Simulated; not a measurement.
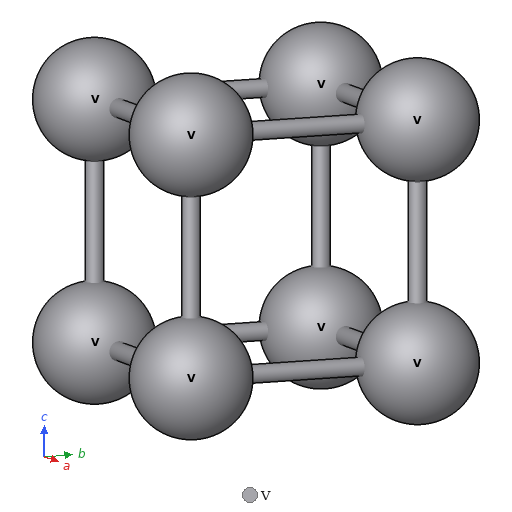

System: V, space group Pm-3m (No. 221). The picture shows the conventional cell.

Structure:
```cif
data_structure
_symmetry_space_group_name_H-M 'P 1'
_symmetry_Int_Tables_number 1
_cell_length_a 2.4287
_cell_length_b 2.4287
_cell_length_c 2.4287
_cell_angle_alpha 90.000
_cell_angle_beta 90.000
_cell_angle_gamma 90.000
_cell_volume 14.33
loop_
_atom_site_label
_atom_site_type_symbol
_atom_site_fract_x
_atom_site_fract_y
_atom_site_fract_z
_atom_site_occupancy
V1 V 0.00000 0.00000 0.00000 1
```

Calculation: plane-wave DFT, scalar-relativistic PAW made under PBE with cores redone for the functional, no dispersion; the given relaxed cell is scaled uniformly, energy at zero smearing counts from the unscaled cell, pressure at the given Fermi-Dirac smearing is positive in compression. Level: r2SCAN, no spin polarisation.

```csv
setting,value
wave cutoff,500 eV
smearing width,0.1 eV
k mesh,14×14×14
```

V(given) is 14.33 Å³/atom.

Describe the result: the energy change per atom and pressure against V/V(given). The V/V(given) takes the values 0.88, 0.92, 0.96, 1.00, 1.04, 1.08, 1.12.

A third-order Birch–Murnaghan fit gives V0 = 14.40 Å³/atom, B0 = 136 GPa and B′ = 3.6. The energy change per atom is 115 meV at V/V(given) 0.88 and 67 meV at 1.12; the lowest computed point is at V/V(given) 1.00 (0 meV). The pressure falls from 23.75 GPa at V/V(given) 0.88 to −12.18 GPa at 1.12, and changes sign near 1.01.

```json
{"V/V(given)": "0.88", "energy change per atom (meV)": "115", "pressure (GPa)": "23.75"}
{"V/V(given)": "0.92", "energy change per atom (meV)": "50", "pressure (GPa)": "14.64"}
{"V/V(given)": "0.96", "energy change per atom (meV)": "13", "pressure (GPa)": "7.16"}
{"V/V(given)": "1.00", "energy change per atom (meV)": "0", "pressure (GPa)": "0.95"}
{"V/V(given)": "1.04", "energy change per atom (meV)": "7", "pressure (GPa)": "-4.22"}
{"V/V(given)": "1.08", "energy change per atom (meV)": "30", "pressure (GPa)": "-8.55"}
{"V/V(given)": "1.12", "energy change per atom (meV)": "67", "pressure (GPa)": "-12.18"}
```

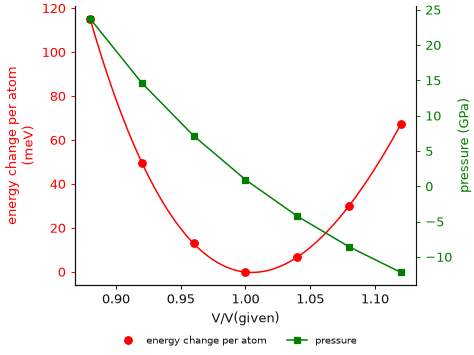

Cost: 7 timed runs behind this (r2SCAN equation of state) took 3.7 to 5.7 s of wall time each (median 4.7 s), on one thread of Intel Xeon Platinum 8259CL (Skylake/Cascade Lake). Launch command: `dft run input.yaml --threads 1 --pin off --max-ram 3584MiB --backend cpu --events-out ev --progress --plain --runs-dir out`. The hosts were shared, so the times are rough. The program was a development build.
